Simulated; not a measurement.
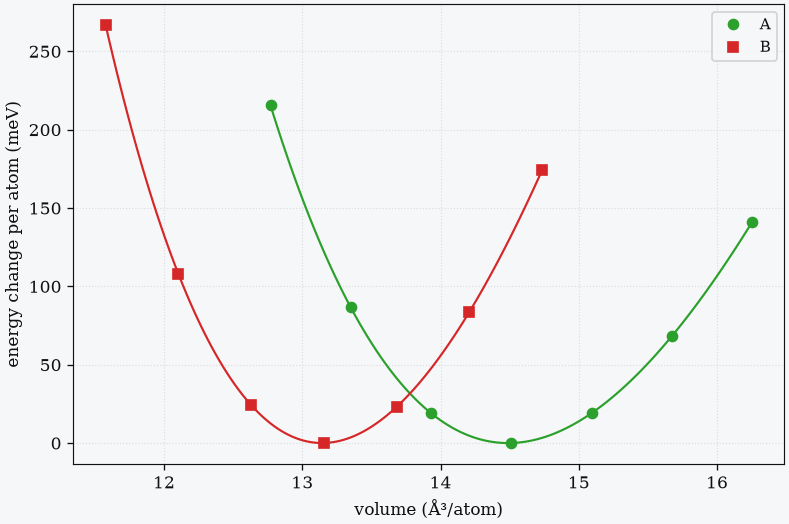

The figure compares two calculations of the energy against volume, each curve from its own zero. The first is for Ru, space group Fm-3m (No. 225).

The cell holds 1 atom.

How it was computed, with an electronic-structure code: plane-wave DFT, scalar-relativistic PAW made under PBE with cores redone for the functional, no dispersion; the given relaxed cell is scaled uniformly, energy at zero smearing counts from the unscaled cell, pressure at the given Fermi-Dirac smearing is positive in compression. Level: BLYP, no spin polarisation.

- wave cutoff: 420 eV
- smearing width: 0.1 eV
- k mesh: 16×16×16

In the second, the level changes from BLYP to LDA, each curve being scaled from that level's own relaxed cell.

Which of A and B is the second calculation, and what did the change do?

Answer. B. The equilibrium volume falls from 14.49 to 13.14 Å³/atom (−9.3 %) and the bulk modulus rises from 264 to 360 GPa (+36 %). As usual, the local density approximation binds more tightly than this gradient-corrected functional.

V0 and the bulk modulus come from third-order Birch–Murnaghan fits.

Time and hardware: 14 timed runs behind this needed 0.74 to 1.7 s of wall time each (median 1.1 s), on 2 threads of Arm Neoverse V2 (where recorded). Some hosts were shared, and the program was a development build.
